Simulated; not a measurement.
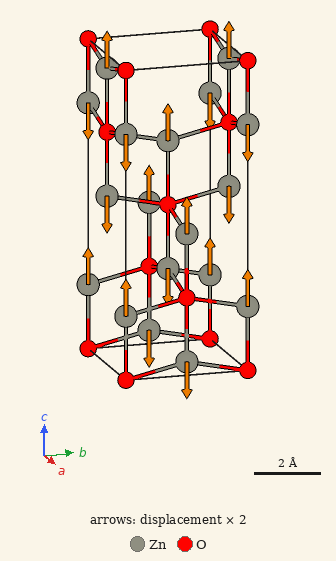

A relaxation of crystalline Zn2O (built on the anatase_141 type) (coarse preliminary run). The starting structure is drawn; orange arrows show the displacements (the part carried along by the change of the cell is left out), 2 times their true length.

A ball-and-stick model of the conventional cell (2 times the calculation's cell), seen slightly off an axis. Lengths and directions refer to the drawn axes.

Case: anti-anatase type (I4_1/amd, No. 141).

Computed with an electronic-structure code, DFT PBE, scalar-relativistic, plane waves, PAW.

The input:
```yaml
crystal:
  lattice:
    - [-1.9502841423, 1.9502841423, 4.9022465865]
    - [1.9502841423, -1.9502841423, 4.9022465865]
    - [1.9502841423, 1.9502841423, -4.9022465865]
  atoms:
    - { symbol: Zn, position: [0.2066, 0.2066, 0.0] }
    - { symbol: Zn, position: [0.9566, 0.4566, 0.5] }
    - { symbol: Zn, position: [0.5434, 0.0434, 0.5] }
    - { symbol: Zn, position: [0.7934, 0.7934, 0.0] }
    - { symbol: O, position: [0.0, 0.0, 0.0] }
    - { symbol: O, position: [0.75, 0.25, 0.5] }
basis:
  ecutwfc: 420
kpoints:
  mp_grid: { grid: [6, 6, 6] }
hamiltonian:
  xc: pbe
scf:
  occupations: { method: gaussian, width: 0.1 }
  lower_state_search: "off"
output:
  forces: true
  stress: true
  eigenvalues: true
relax:
  adjacent_minimum: "off"
  f_tol: 0.04
  max_steps: 70
  cell: { stress_tol: 0.4 }
```

Launched with:
```bash
dft run input.yaml --threads 1 --pin off --max-ram 2560MiB --backend cpu --events-out ev --progress --plain --runs-dir out
```

**Which element moves most?**

Zinc: up to 0.60 Å, against 0.00 Å for oxygen.

**What did the optimiser do to the structure, and how much energy did it gain?**

The largest moves relative to the cell, 0.60 Å, are those of Zn1, Zn2, Zn3 and Zn4. Zn3 goes along −c. O stays in place. The volume changes by +5.1 %, with a = b 3.901 → 4.973 Å (+27.5 %), c 9.804 → 6.336 Å (−35.4 %). Among the contacts that change: Zn1–O6 1.996 → 2.507 Å, Zn1–O5 2.026 → 1.908 Å. The space group stays I4_1/amd (No. 141). After 16 accepted moves (20 points after the start) the energy has fallen by 548 meV per atom. The largest force component goes from 1.7 to 0.0029 eV/Å. The pressure goes from 26.20 to 0.15 GPa. The line search rejected the trial step at point 14 of the run, counted from 0. At 3 points the geometry stayed and the basis and grid were re-selected for the new cell (energy shift of 31.5 meV per atom at most each time).

Run time: the PBE cell relaxation behind this (6 atoms in its input) took 1.9 min on one thread of Intel Xeon Platinum 8375C (Ice Lake), with a peak memory of 0.45 GiB. The host was shared with other jobs. The program was a development build.
